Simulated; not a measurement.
**Mending a geometry relaxation on C**

System: C (Im-3m, 1 atom in the cell).
Method of the first run: DFT, PBEsol, plane waves, PAW.

The structure was built on a prototype by a generator; it need not be a known phase. Text and figures count atoms from 1; the logs count them from 0 in places.

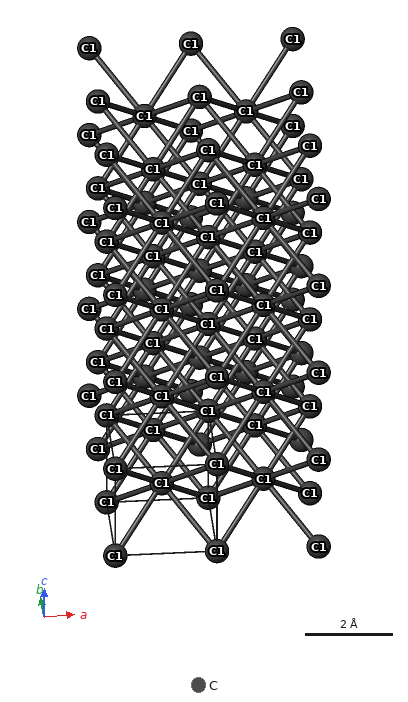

Figure 1. The starting structure (ball-and-stick view of the cell 2 times as large as that of the calculation, set on its symmetry axes, repeated 2 × 3 × 4, seen at an oblique angle; atoms are numbered from 1 in the order of the input). An atom can appear more than once, as a periodic image.

**Input, the first run**
```yaml
crystal:
  lattice:
    - [-1.1756673439, 1.1756673439, 1.1756673439]
    - [1.1756673439, -1.1756673439, 1.1756673439]
    - [1.1756673439, 1.1756673439, -1.1756673439]
  atoms:
    - { symbol: C, position: [0.0, 0.0, 0.0] }
kpoints:
  mp_grid: { grid: [22, 22, 22] }
scf:
  max_iter: 100
hamiltonian:
  xc: pbesol
  pseudopotentials: { kind: paw }
output:
  forces: true
  stress: true
relax:
  f_tol: 0.005
  max_steps: 40
  cell: {}
```

Command:
```bash
dft run input.yaml --threads 1 --pin off --max-ram 2048MiB --backend cpu --events-out ev --progress --plain --runs-dir out
```

Hardware: 1 thread of Arm Neoverse V1, 24 GiB of memory available, shared host.

**Output (the first run)**
```
Error: YAML parse error: `scf.occupations.method` is required: fixed only where the cell keeps a band gap throughout the run, explicit beside scf.occupations.values (under evaluate: without them), else a smearing such as fermi_dirac (scf.occupations.width is optional; its entry in the input reference gives the default)
```

Q: What went wrong, and how is the input to be mended?

A: A setting was made wrong on purpose: no occupation method (`scf.occupations`). The program refused the input: “YAML parse error: `scf.occupations.method` is required: fixed only where the cell keeps a band gap throughout the run, explicit beside scf.occupations.values (under evaluate: without them), else a smearing such as fermi_dirac (scf.occupations.width is optional; its entry in the input reference gives the default)”

A run of the same system that converges differs from this input as follows (lines with − go, lines with + come):
```diff
-  max_iter: 100
+  occupations: { method: fermi_dirac, width: 0.08 }
```

**Output, shortened to warnings, some set-up lines, iterations and results (the second run)**
```
Basis set: ecut = 420 eV, 135 PW (Γ), exchange–correlation on 30×30×30 points (8 copies of the dense FFT grid, shifted against one another)
Symmetry: 48 space group operations
k-points: 328 of 10648
Initial density: superposition of atomic densities (neutral atoms: chi_scale 0, normalization atom), corrected by the library's trained network
[...]
SCF iter   1: F=—  HF=-242.466100 eV  |F-HF|=—  |Δ(HF+E_count)|=         —  Δρ=7.48e-3  dr2=2.14e-3  ethr=1.77e-3  ⟨swp⟩=5.0  Hψ=15103  notcnv=0
SCF iter   2: F=—  HF=-242.465159 eV  |F-HF|=—  |Δ(HF+E_count)|=   9.42e-4  Δρ=3.29e-3  dr2=4.11e-4  ethr=5.35e-5  ⟨swp⟩=1.0  Hψ=4592  notcnv=0
SCF iter   3: F=—  HF=-242.465030 eV  |F-HF|=—  |Δ(HF+E_count)|=   1.29e-4  Δρ=3.77e-4  dr2=5.14e-6  ethr=1.03e-5  ⟨swp⟩=2.1  Hψ=2554  notcnv=0
SCF iter   4: F=—  HF=-242.465028 eV  |F-HF|=—  |Δ(HF+E_count)|=   2.07e-6  Δρ=7.37e-5  dr2=1.90e-7  ethr=1.28e-7  ⟨swp⟩=2.3  Hψ=2538  notcnv=0
SCF iter   5: F=-242.465028 eV  HF=-242.465028 eV  |F-HF|=2.19e-9  |Δ(HF+E_count)|=   2.92e-8  Δρ=1.31e-5  dr2=6.33e-9  ethr=4.76e-9  ⟨swp⟩=2.0  Hψ=2477  notcnv=0
[... 14 lines ...]
SCF iter   2: F=—  HF=-242.465647 eV  |F-HF|=—  |Δ(HF+E_count)|=   7.98e-7  Δρ=2.47e-5  dr2=5.94e-9  ethr=7.22e-10  ⟨swp⟩=1.5  Hψ=2228  notcnv=0
SCF iter   3: F=—  HF=-242.465647 eV  |F-HF|=—  |Δ(HF+E_count)|=   6.14e-9  Δρ=1.86e-6  dr2=3.94e-11  ethr=1.48e-10  ⟨swp⟩=2.0  Hψ=2608  notcnv=0
SCF iter   4: F=-242.465647 eV  HF=-242.465647 eV  |F-HF|=8.53e-14  |Δ(HF+E_count)|=  4.41e-11  Δρ=4.17e-8  dr2=3.79e-14  ethr=1.00e-12  ⟨swp⟩=4.0  Hψ=4977  notcnv=0
SCF 4 converged in 4 iterations: F = -242.465647 eV  dr2 = 3.79e-14
relax step   4: F+E_penalty+E_count = -242.46564703 eV  Δ(F+E_penalty+E_count) = +2.490e-4 eV  max|allowed force component| = 0.000e0 eV/Å  Δτ_max = 0.0000 Å  P = -0.034 GPa  …
basis re-selected at this cell: Δ(F+E_penalty+E_count) = +2.490e-4 eV, ΔP = -0.060 GPa vs the last step (what re-selecting the basis moved, of the pressure what is left beyond the Pulay correction that the steps carried, after the strain that the cell walked since its last selection, with what the …
SCF converged after 4 iterations
Free energy (F): -242.465647 eV
Harris-Foulkes:  -242.465647 eV  (|F-HF|=8.53e-14)
Internal energy: -242.458312 eV  (E = F + TS)
E sigma→0 (E₀):  -242.461980 eV
Entropy (-TS):   -0.007335 eV (-7.335 meV/atom)
Fermi energy:    12.190407 eV
--- Per-component energies (eV) ---
  E_band       = 18.788003
  E_kinetic    = 80.187109
  E_local      = -36.178102  (includes V_loc(G=0)·N_el)
  E_nonlocal   = 28.123491
  E_hartree    = 4.432640
  E_xc         = -46.534929
  E_vxc        = -57.789950  (∫ρ·V_xc dr)
  E_paw        = -93.505525  (= ΣΔE_a)
  E_vpaw       = -4.419828  (= ΣTr[D̂ρ^β])
  E_aug_tail   = 0.000003  (compensation charges beyond the density's cutoff)
  E_ewald      = -179.004100
  E_core_change = 0.021101  (= ΣΔE_core)
  E_smearing   = -0.007335  (= −TS)
  E_closure    = 0.000000  (closes the sum)
  Σ components = -242.465647   (vs F -242.465647, Δ=0.00e0)
--- Forces (eV/Å), atoms counted from 1 ---
  atom   1  C      0.00000000    -0.00000000    -0.00000000
  max |Σ_I F_I| component: 1.46e-32 eV/Å
--- Stress (GPa, compression-positive) ---
       -0.034189      -0.000000       0.000000
        0.000000      -0.034189      -0.000000
       -0.000000      -0.000000      -0.034189
  P = ⅓ Tr σ = -0.0342 GPa (-0.342 kbar)
--- Relaxed structure (3 steps of the walk, 3 accepted, 1 SCFs on fresh bases) ---
  F+E_penalty+E_count = -242.46564703 eV   max|allowed force component| = 0.000e0 eV/Å   (the final SCF, on the basis selected at the relaxed cell)
  cell:  # Å, volume = 6.4230 Å³
    - [-1.1710049439804993, 1.1710049439804993, 1.1710049439804993]
    - [1.1710049439804993, -1.1710049439804993, 1.1710049439804993]
    - [1.1710049439804993, 1.1710049439804993, -1.1710049439804993]
  atoms:
    - { symbol: C, position: [0.0, 0.0, 0.0] }
```

**The two runs side by side**

| quantity | the first run | the second run |
| --- | --- | --- |
| outcome | refused | converged |
| free energy per atom (eV) | – | −242.4656 |
| pressure (GPa) | – | −0.03 |
| volume per atom (Å³) | – | 6.42 |
| largest force (eV/Å) | – | 0.000 |
| SCF iterations | – | 16 |
| irreducible k-points | – | 328 |
